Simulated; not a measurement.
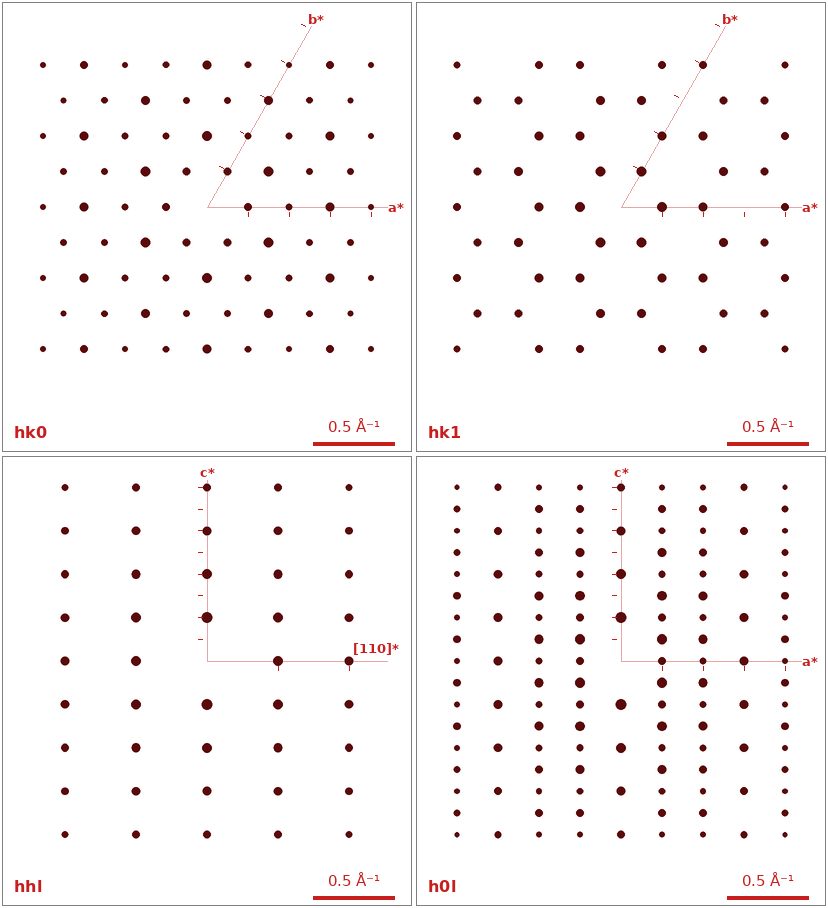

Simulated precession-type sections (X-rays; kinematic intensities, B = 0.5 Å²). The ticks mark integer indices of the conventional cell.

The compound is Ba. Structure: the input geometry of an electronic-structure calculation (not necessarily at equilibrium); the starting structure was generated, so it need not be a known form of this composition.

Question: What cell do the layers give?

Answer: a* = 0.254, b* = 0.254, c* = 0.134 Å⁻¹, γ* = 60°; the cell is hexagonal with a = 4.55 Å, c = 7.45 Å (hexagonal axes).

Question: Which reflection conditions do the layers show?

Answer: Reflections are present only under these conditions. hkl: no condition; hk0: no condition; h0l: no condition; hhl: l = 2n; 00l: l = 2n. The lattice is primitive (P). Further gaps, such as 0 3 1, 3 0 1, 3 0 3, come from atoms on special positions, not from the group's general conditions.

Question: Which space groups fit?

Answer: The intensities have Laue symmetry 6/mmm (the hk0 layer shows 6mm, hk1 shows 6mm). With these conditions the candidates are P6_3mc (No. 186), P-62c (No. 190), P6_3/mmc (No. 194). Diffraction geometry alone does not choose among them; the structure has P6_3/mmc.

Time and hardware: the run behind this (2 atoms in its input) took 3.6 s on 2 threads (processor not recorded). The program was a development build.
